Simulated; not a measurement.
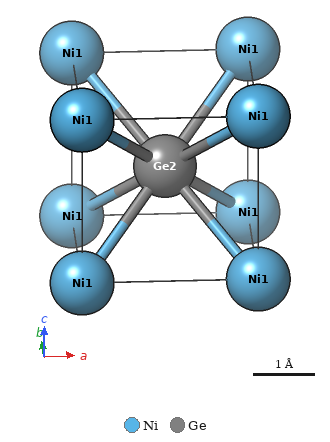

**Figure 1.** The input geometry (ball-and-stick view of the cell of the calculation, seen at an oblique angle; atoms are numbered from 1 in the order of the input). An atom can appear more than once, as a periodic image. Near neighbours in the periodic cell (some may lie outside the picture): Ni has 8 Ge at 2.54 Å; Ge has 8 Ni at 2.54 Å.

**Single-point calculation of NiGe**

NiGe (2 atoms in the cell), computed with DFT r2SCAN, scalar-relativistic, plane waves, PAW, spin-polarised.

The structure was built on a prototype by a generator; it need not be a known phase. It belongs to a series of runs on one base structure; here: large parallel starting moments. Figures and captions count atoms from 1; the log counts them from 0 in places.

## The program's output
```
Engine: dft, x86_64-unknown-linux-gnu
Pseudopotentials: kind: paw
Pseudopotential: Ni, paw, valence charge 18, recommended cutoff 500 eV (meta_gga), Ni.paw
Pseudopotential: Ge, paw, valence charge 14, recommended cutoff 500 eV (meta_gga), Ge.paw
Functional definition: r2SCAN
  parameter k0 = 0.174
  parameter k1 = 0.065
  parameter a1 = 4.9479
  exchange = r2scan_x(k0 = k0, k1 = k1, a1 = a1)
  correlation = r2scan_c
Crystal: 2 atoms, lattice volume = 25.297 Å³
Basis set: ecut = 500 eV, 619 PW (Γ), exchange–correlation on 96×96×96 points (64 copies of the dense FFT grid, shifted against one another)
Bands: 22, of which v1, the nominal top of the filled ones, is band 16 counted from 1 (15 counted from 0)
Symmetry: 16 space group operations
Space group: P4/mmm (ITA 123), of the structure as read, at distance tolerance 2.9e-5 Å
Magnetic group: BNS 123.339 (UNI 999), of the structure as read, at distance tolerance 2.9e-5 Å
k-points: 315 of 3072
Non-local potential: Ni, projectors of the file, l = 0: 3, l = 1: 2, l = 2: 3, l = 3: 1
Non-local potential: Ge, projectors of the file, l = 0: 2, l = 1: 2, l = 2: 3, l = 3: 1
PAW form: soft (Blöchl's): semilocal exchange-correlation on the pseudo side does not see the compensation charge
PAW frozen core: Ni, regenerated for the run's functional (the file was generated under x = pbe(κ = 0.804, μ = 0.2195149727645171), c = pbe(β = 0.06672455060314922))
PAW frozen core: Ge, regenerated for the run's functional (the file was generated under x = pbe(κ = 0.804, μ = 0.2195149727645171), c = pbe(β = 0.06672455060314922))
PAW one-centre angular grid: Ni, 590 points (default); XC on 160 Gauss nodes
PAW one-centre angular grid: Ge, 590 points (default); XC on 160 Gauss nodes
Initial density: superposition of atomic densities (chi_scale 0.1, normalization cell)
Starting moments: Σ|m| = 2.5 μB on 1 of 2 sites
Initial wavefunctions: pseudopotential atomic-orbital guess
Functional: x = r2scan, c = r2scan; τ floored in thin density (d = 2e-4 eV/Å³)
SCF iter   1: F=-10144.294108 eV  HF=-10147.538411 eV  |F-HF|=3.24e0  |Δ(HF+E_count)|=         —  Δρ=2.43e-1 (↑8.87e-2 ↓2.43e-1)  dr2=5.27e0  dr2_τ=6.93e-2  dr2_m=6.20e0  M=0.489 μB ∫|m|=0.663 μB  β_m=0.30  ethr=3.10e-3  ⟨swp⟩=4.7  Hψ=55551  notcnv=0
preconditioner: auto → none  [metal: Δε(μ)=0.009 eV  Ē_g=20.999 eV  σ=0.100 eV  W_gap=0.05  n_scr=6 (ndim 8)  ℏωp=36.2 eV  f_vac=0.000  D(μ)=0.68/eV (n_scr^D=6)  sad-step TF]
SCF iter   2: F=-10147.821419 eV  HF=-10147.541261 eV  |F-HF|=2.80e-1  |Δ(HF+E_count)|=   2.85e-3  Δρ=1.11e-1 (↑1.04e-1 ↓1.11e-1)  dr2=2.61e-1  dr2_τ=1.08e-2  dr2_m=2.63e0  M=0.578 μB ∫|m|=0.736 μB  β_m=0.30  ethr=3.10e-3  ⟨swp⟩=3.1  Hψ=31220  notcnv=0  defer=864  κ⁻¹=1.0e0(r=1)
SCF iter   3: F=-10147.878233 eV  HF=-10147.730144 eV  |F-HF|=1.48e-1  |Δ(HF+E_count)|=   1.89e-1  Δρ=9.74e-2 (↑7.69e-2 ↓9.74e-2)  dr2=2.19e-1  dr2_τ=7.59e-3  dr2_m=1.74e0  M=0.463 μB ∫|m|=0.630 μB  β_m=0.30  ethr=8.17e-4  ⟨swp⟩=2.3  Hψ=24492  notcnv=0  defer=862  κ⁻¹=7.8e-3(r=2)
SCF iter   4: F=-10147.962042 eV  HF=-10147.831020 eV  |F-HF|=1.31e-1  |Δ(HF+E_count)|=   1.01e-1  Δρ=7.28e-2 (↑7.28e-2 ↓5.56e-2)  dr2=5.00e-2  dr2_τ=4.11e-3  dr2_m=9.54e-1  M=0.435 μB ∫|m|=0.604 μB  β_m=0.30  ethr=6.84e-4  ⟨swp⟩=2.4  Hψ=22186  notcnv=0  defer=861  κ⁻¹=1.7e-4(r=3)
SCF iter   5: F=-10148.023750 eV  HF=-10147.928497 eV  |F-HF|=9.53e-2  |Δ(HF+E_count)|=   9.75e-2  Δρ=5.98e-2 (↑5.12e-2 ↓5.98e-2)  dr2=1.70e-2  dr2_τ=3.25e-3  dr2_m=7.13e-1  M=0.345 μB ∫|m|=0.506 μB  β_m=0.30  ethr=1.56e-4  ⟨swp⟩=2.1  Hψ=26904  notcnv=0  defer=856  κ⁻¹=3.2e-5(r=4)
SCF iter   6: F=-10148.054654 eV  HF=-10147.988750 eV  |F-HF|=6.59e-2  |Δ(HF+E_count)|=   6.03e-2  Δρ=4.75e-2 (↑4.75e-2 ↓4.17e-2)  dr2=6.64e-3  dr2_τ=1.89e-3  dr2_m=4.61e-1  M=0.299 μB ∫|m|=0.453 μB  β_m=0.49  ethr=5.32e-5  ⟨swp⟩=1.6  Hψ=19116  notcnv=0  defer=856
Mixer restart at iter 6: flushing history
spin-set hold released at iteration 6 (site moments contracting): the magnetisation degrees of freedom join the quasi-Newton model from the next iteration; the mixer history was flushed
SCF iter   7: F=-10148.067656 eV  HF=-10148.024437 eV  |F-HF|=4.32e-2  |Δ(HF+E_count)|=   3.57e-2  Δρ=3.34e-2 (↑2.69e-2 ↓3.34e-2)  dr2=8.23e-3  dr2_τ=9.65e-4  dr2_m=2.11e-1  M=0.235 μB ∫|m|=0.388 μB  β_m=0.71  ethr=2.08e-5  ⟨swp⟩=2.0  Hψ=24339  notcnv=0  defer=850  κ⁻¹=1.0e0(r=1)
SCF iter   8: F=-10147.978882 eV  HF=-10148.028921 eV  |F-HF|=5.00e-2  |Δ(HF+E_count)|=   4.48e-3  Δρ=2.07e-2 (↑2.07e-2 ↓7.70e-3)  dr2=1.39e-1  dr2_τ=1.57e-4  dr2_m=1.01e-2  M=0.156 μB ∫|m|=0.291 μB  β_m=0.69  ethr=2.08e-5  ⟨swp⟩=2.1  Hψ=30360  notcnv=0  defer=849  κ⁻¹=2.3e-1(r=2)
SCF iter   9: F=-10148.104621 eV  HF=-10148.034454 eV  |F-HF|=7.02e-2  |Δ(HF+E_count)|=   5.53e-3  Δρ=2.90e-3 (↑2.90e-3 ↓2.33e-3)  dr2=6.57e-5  dr2_τ=3.15e-6  dr2_m=1.54e-3  M=0.112 μB ∫|m|=0.225 μB  β_m=0.63  ethr=2.08e-5  ⟨swp⟩=2.0  Hψ=32258  notcnv=0  defer=860  κ⁻¹=2.2e-4(r=3)
SCF iter  10: F=-10148.110974 eV  HF=-10148.078455 eV  |F-HF|=3.25e-2  |Δ(HF+E_count)|=   4.40e-2  Δρ=2.45e-3 (↑2.28e-3 ↓2.45e-3)  dr2=5.15e-5  dr2_τ=2.91e-6  dr2_m=1.28e-3  M=0.086 μB ∫|m|=0.167 μB  β_m=0.41  ethr=2.05e-7  ⟨swp⟩=3.1  Hψ=31938  notcnv=0  defer=853  κ⁻¹=6.5e-5(r=4)
SCF iter  11: F=-10148.116327 eV  HF=-10148.109902 eV  |F-HF|=6.42e-3  |Δ(HF+E_count)|=   3.14e-2  Δρ=1.24e-3 (↑1.23e-3 ↓1.24e-3)  dr2=1.56e-6  dr2_τ=2.15e-6  dr2_m=3.53e-4  M=0.044 μB ∫|m|=0.084 μB  β_m=0.30  ethr=1.61e-7  ⟨swp⟩=3.0  Hψ=33832  notcnv=0  defer=853  κ⁻¹=1.2e-5(r=5)
SCF iter  12: F=-10148.117667 eV  HF=-10148.116669 eV  |F-HF|=9.98e-4  |Δ(HF+E_count)|=   6.77e-3  Δρ=6.68e-4 (↑4.53e-4 ↓6.68e-4)  dr2=4.56e-6  dr2_τ=6.60e-7  dr2_m=7.20e-5  M=0.017 μB ∫|m|=0.037 μB  β_m=0.63  ethr=4.88e-9  ⟨swp⟩=3.2  Hψ=33685  notcnv=0  defer=853  κ⁻¹=3.9e-6(r=6)
SCF iter  13: F=-10148.117919 eV  HF=-10148.117608 eV  |F-HF|=3.11e-4  |Δ(HF+E_count)|=   9.39e-4  Δρ=2.71e-4 (↑1.30e-4 ↓2.71e-4)  dr2=3.57e-6  dr2_τ=2.00e-7  dr2_m=7.33e-6  M=-0.007 μB ∫|m|=0.010 μB  β_m=0.60  ethr=4.88e-9  ⟨swp⟩=3.1  Hψ=34305  notcnv=0  defer=852  κ⁻¹=2.2e-6(r=7)
SCF iter  14: F=-10148.117959 eV  HF=-10148.117904 eV  |F-HF|=5.43e-5  |Δ(HF+E_count)|=   2.96e-4  Δρ=1.75e-4 (↑1.75e-4 ↓9.15e-5)  dr2=2.55e-6  dr2_τ=4.43e-8  dr2_m=3.72e-6  M=0.002 μB ∫|m|=0.005 μB  β_m=1.20  ethr=4.88e-9  ⟨swp⟩=3.0  Hψ=33715  notcnv=0  defer=850  κ⁻¹=6.3e-7(r=8)
SCF iter  15: F=-10148.117965 eV  HF=-10148.117956 eV  |F-HF|=8.91e-6  |Δ(HF+E_count)|=   5.16e-5  Δρ=5.72e-5 (↑5.72e-5 ↓2.69e-5)  dr2=1.03e-6  dr2_τ=4.77e-9  dr2_m=1.64e-7  M=0.001 μB ∫|m|=0.002 μB  β_m=1.20  ethr=4.88e-9  ⟨swp⟩=2.0  Hψ=23334  notcnv=0  defer=850  κ⁻¹=2.7e-7(r=8)
SCF iter  16: F=-10148.117967 eV  HF=-10148.117965 eV  |F-HF|=1.72e-6  |Δ(HF+E_count)|=   8.99e-6  Δρ=1.79e-5 (↑1.79e-5 ↓1.26e-5)  dr2=1.47e-7  dr2_τ=4.59e-10  dr2_m=6.65e-9  M=0.000 μB ∫|m|=0.001 μB  β_m=1.20  ethr=3.22e-9  ⟨swp⟩=2.0  Hψ=23000  notcnv=0  defer=850  κ⁻¹=4.8e-8(r=8)
SCF iter  17: F=-10148.117967 eV  HF=-10148.117966 eV  |F-HF|=7.23e-7  |Δ(HF+E_count)|=   1.22e-6  Δρ=1.04e-5 (↑2.79e-6 ↓1.04e-5)  dr2=2.90e-8  dr2_τ=9.04e-11  dr2_m=3.80e-9  M=0.000 μB ∫|m|=0.001 μB  β_m=1.20  ethr=3.13e-10  ⟨swp⟩=9.2  Hψ=65588  notcnv=0  κ⁻¹=2.7e-6(r=8)
SCF iter  18: F=-10148.117967 eV  HF=-10148.117967 eV  |F-HF|=2.13e-7  |Δ(HF+E_count)|=   6.39e-7  Δρ=6.69e-6 (↑5.96e-6 ↓6.69e-6)  dr2=2.55e-10  dr2_τ=2.76e-11  dr2_m=9.18e-9  M=0.000 μB ∫|m|=0.001 μB  β_m=1.20  ethr=9.07e-11  ⟨swp⟩=4.9  Hψ=55935  notcnv=0  κ⁻¹=2.7e-7(r=8)
iter 19 did not close the SCF: its close was put off for a magnetic moment that had not settled (scf_convergence_deferred on its scf_iter line)
SCF iter  19: F=-10148.117967 eV  HF=-10148.117967 eV  |F-HF|=1.18e-8  |Δ(HF+E_count)|=   2.70e-7  Δρ=4.73e-6 (↑4.73e-6 ↓2.73e-6)  dr2=1.04e-9  dr2_τ=1.61e-11  dr2_m=3.17e-9  M=0.000 μB ∫|m|=0.000 μB  β_m=1.20  ethr=1.00e-12  ⟨swp⟩=4.8  Hψ=53972  notcnv=0  κ⁻¹=4.4e-7(r=8)
iter 20 did not close the SCF: its close was put off for a magnetic moment that had not settled (scf_convergence_deferred on its scf_iter line)
SCF iter  20: F=-10148.117967 eV  HF=-10148.117967 eV  |F-HF|=4.67e-9  |Δ(HF+E_count)|=   1.25e-8  Δρ=9.56e-7 (↑9.56e-7 ↓6.82e-7)  dr2=2.21e-11  dr2_τ=5.69e-13  dr2_m=1.52e-10  M=0.000 μB ∫|m|=0.000 μB  β_m=1.20  ethr=1.00e-12  ⟨swp⟩=1.2  Hψ=39896  notcnv=0  κ⁻¹=1.8e-7(r=8)
SCF iter  21: F=-10148.117967 eV  HF=-10148.117967 eV  |F-HF|=4.77e-10  |Δ(HF+E_count)|=   5.68e-9  Δρ=3.29e-7 (↑4.12e-8 ↓3.29e-7)  dr2=1.51e-11  dr2_τ=2.62e-14  dr2_m=7.25e-12  M=-0.000 μB ∫|m|=0.000 μB  ethr=1.00e-12  ⟨swp⟩=1.5  Hψ=40423  notcnv=0
WARN: the starting moments were not kept: the SCF closed with an absolute magnetisation of 1.3e-5 μB, where they sum to 2.5 μB in size (1 site). That is at most 0.1 of that sum. Measured as dr2_m measures the in/out step, that magnetisation stands 3.3e-10 eV from none, at or under the dr2_threshold of 1.0e-7 eV: it is no larger than a step whose dr2_m would equal this threshold. The system may hold no moment; this SCF shows only that its start led to no more than that. To try another start: raise the starting moments (crystal.atoms[].spin, magnetization.per_species, magnetization.initial_magnetization, or on a non-collinear deck that types none of these the spinor_matrix: blocks that start its atoms; where the total moment is fixed, keep their sum and leave initial_magnetization as it is; typed ones take the place of any that the run laid by itself, positive ones on a crystal's lanthanoids without a Hubbard term where scf.initial_density.shell_occupations: [] is typed) or, if the notice of its spin-set hold's release reads "site moments contracting" or "site moments show no strong build", lengthen the hold (scf.mixing.spin_hold: { on: { confirm: 4 } }). Each may lead to a state that holds a moment. A second SCF, from the converged charge density, with the starting moments and any scf.initial_density.shell_occupations laid on it anew, would have followed, and was not run: the deck does not ask for one (magnetization.retry_lost_moments is false, the default). To let it run, set magnetization.retry_lost_moments: true and run the deck again, where that key's refused combinations let it; where memory then withholds it, that run's warning says so.
SCF 1 converged in 21 iterations: F = -10148.117967 eV  dr2 = 1.51e-11
  greatest PAW one-centre occupation: 1.002 electrons in one spin orbital (limit 2), on the Ni atom at site 0 (counted from 0), in its partial waves of l = 1
```

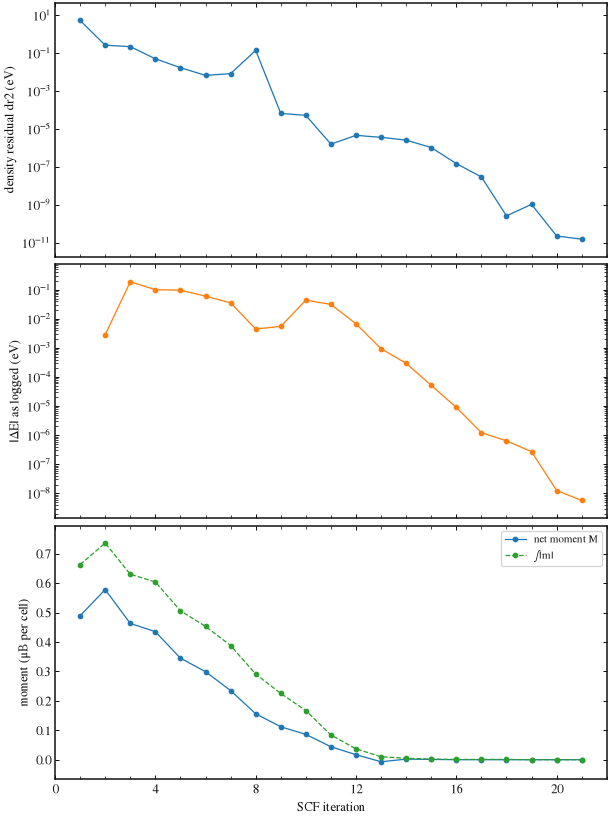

**Figure 2.** Convergence of the self-consistent field: density residual dr2, size of the energy change and magnetic moment against the SCF iteration. The residual falls unevenly and jumps up by a factor of two or more 3 times on the way down. The net moment goes from 0.5 to 0.0 μB per cell, and ∫|m| falls to zero.

```
this state was not tested for a lower state beside it, because the mixer in use, unlike msr1, does not test its closes by its own steps (another_mixer; see scf.mixing.algorithm and scf.lower_state_search)
SCF converged after 21 iterations
Magnetization: -0.0000 μB (16.0000 up, 16.0000 down)
Absolute magnetization: 0.0000 μB (∫|ρ↑−ρ↓|, with the PAW one-centre terms)
Spin contamination: 0.0000 ħ² per cell (⟨S²⟩ above its minimum at these occupations)
Per-site moments (μB) at R_I (Å): [(-9.246443466442814e-6, 1.048686711902055), (-3.579681702676904e-7, 1.048686711902055)]
Free energy (F): -10148.117967 eV
Harris-Foulkes:  -10148.117967 eV  (|F-HF|=4.77e-10)
Internal energy: -10148.113183 eV  (E = F + TS)
E sigma→0 (E₀):  -10148.115575 eV
Entropy (-TS):   -0.004784 eV (-2.392 meV/atom)
Fermi energy:    16.960466 eV
--- Per-component energies (eV) ---
  E_band       = -381.374674
  E_kinetic    = 397.777894
  E_local      = -5562.868834  (includes V_loc(G=0)·N_el)
  E_nonlocal   = 1067.820183
  E_hartree    = 2393.994155
  E_xc         = -148.339454
  E_vxc        = -185.872567  (∫ρ·V_xc dr)
  E_paw        = -3685.233766  (= ΣΔE_a)
  E_vpaw       = -898.871552  (= ΣTr[D̂ρ^β])
  E_aug_tail   = 0.000240  (compensation charges beyond the density's cutoff)
  E_vtau       = 12.651342  (kinetic-family band-sum trace: ∫τ·v_τ [+ j·A + Jᵃ·Aᵃ] dr)
  E_ewald      = -4609.877767
  E_core_change = -1.385834  (= ΣΔE_core)
  E_smearing   = -0.004784  (= −TS)
  E_closure    = -0.000000  (closes the sum)
  Σ components = -10148.117967   (vs F -10148.117967, Δ=0.00e0)
--- Forces (eV/Å), atoms counted from 1 ---
  atom   1  Ni    -0.00000000     0.00000000     0.00000000
  atom   2  Ge    -0.00000000    -0.00000000     0.00000000
  max |Σ_I F_I| component: 2.84e-29 eV/Å
--- Stress (GPa, compression-positive) ---
       -0.003313       0.000000       0.000000
        0.000000      -0.003313       0.000000
        0.000000       0.000000       0.002155
  P = ⅓ Tr σ = -0.0015 GPa (-0.015 kbar)
--- Band table (eV; the first three rows and the last of 630) ---
  k-point 0 ↑: bands = ["-90.1381", "-49.0826", "-49.0826", "-49.0785", "-8.8871", "-8.8856", "-8.7650", "-8.7650", "-8.7648", "2.4225", "13.5582", "13.5620", "15.1838", "15.1891", "15.1891", "19.6100", "19.6100", "19.6605", "25.7160", "25.8130", "25.8373", "39.1863"]
  k-point 1 ↑: bands = ["-90.1380", "-49.0825", "-49.0825", "-49.0798", "-8.8849", "-8.8794", "-8.7676", "-8.7676", "-8.7645", "2.5488", "13.4974", "13.5803", "15.0984", "15.0984", "15.1866", "18.7031", "19.8321", "19.8321", "25.7969", "25.8433", "27.1170", "37.1508"]
  k-point 2 ↑: bands = ["-90.1379", "-49.0834", "-49.0822", "-49.0822", "-8.8831", "-8.8583", "-8.7744", "-8.7744", "-8.7635", "2.9254", "13.1634", "13.6415", "14.8783", "14.8783", "15.1945", "17.1141", "20.4456", "20.4456", "25.9333", "25.9838", "29.8504", "34.6398"]
  k-point 314 ↓: bands = ["-90.1347", "-49.0981", "-49.0981", "-49.0944", "-8.8495", "-8.8495", "-8.8485", "-8.6973", "-8.6971", "11.5800", "11.5857", "11.5857", "12.9924", "15.6228", "15.6305", "19.1847", "19.1847", "19.1870", "19.3675", "19.3845", "19.3845", "23.9681"]
--- Löwdin populations: 2 sites ---
  site symbol       q [e]    m [muB]
     0     Ni     17.4753    -0.0000
     1     Ge     14.3427    -0.0000
  spilling = 0.005688 (of n_electrons = 32.000000)
```

## File populations.tsv
```
# site	symbol	l	j	q_up	q_dn
# orbitals = lowdin
# n_electrons = 32.000000
# spilling = 0.005688
0	Ni	0_3S	-	0.995259	0.995259
0	Ni	0_4S	-	0.249734	0.249734
0	Ni	1_3P	-	2.997692	2.997692
0	Ni	2_3D	-	4.494937	4.494945
1	Ge	0_4S	-	0.751654	0.751655
1	Ge	1_4P	-	1.420832	1.420831
1	Ge	2_3D	-	4.998886	4.998886
```

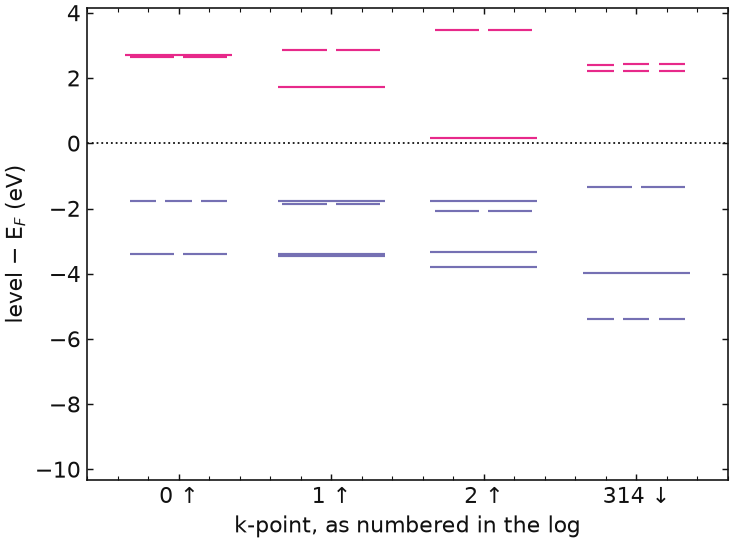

**Figure 3.** Kohn–Sham levels near the Fermi level (dotted) at the few k-points that the log prints; levels within 0.02 eV of each other stand side by side. The system is metallic on the full mesh.

The run was set up as follows.

## Input
```yaml
crystal:
  lattice:
    - [2.9370030949, 0.0, 0.0]
    - [0.0, 2.9370030949, 0.0]
    - [0.0, 0.0, 2.9326761266]
  atoms:
    - { symbol: Ni, position: [0.0, 0.0, 0.0], spin: 2.5 }
    - { symbol: Ge, position: [0.5, 0.5, 0.5] }
basis:
  ecutwfc: 500
kpoints:
  mp_grid: { grid: [16, 16, 12] }
hamiltonian:
  xc: r2scan
scf:
  occupations: { method: gaussian, width: 0.1 }
  lower_state_search: "off"
output:
  forces: true
  stress: true
  eigenvalues: true
  populations: true
magnetization:
  spin_polarized: true
```

Command:
```bash
dft run input.yaml --threads 1 --pin off --max-ram 2560MiB --backend cpu --events-out ev --progress --plain --runs-dir out
```

## Key numbers

- outcome: converged
- space group (tolerance 0.01 Å): Pm-3m (221)
- electrons treated: 32
- free energy: −10148.1180 eV
- Fermi energy: 16.960 eV
- gap on the k-point mesh: none (metallic)
- net moment of the cell: 0.00 μB
- integrated absolute moment: 0.00 μB
- pressure: 0.00 GPa
- largest force (length of the vector): under 0.001 eV/Å
- hardware: 1 thread of Intel Xeon @ 2.50GHz (Skylake/Cascade Lake), 189 GiB of memory available, shared host
- wall time: 3.2 min
- peak memory: 0.66 GiB

## Notes

The electronic state found may not be the lowest one. The program warns: starting moments were lost or changed; no lower state was ruled out.
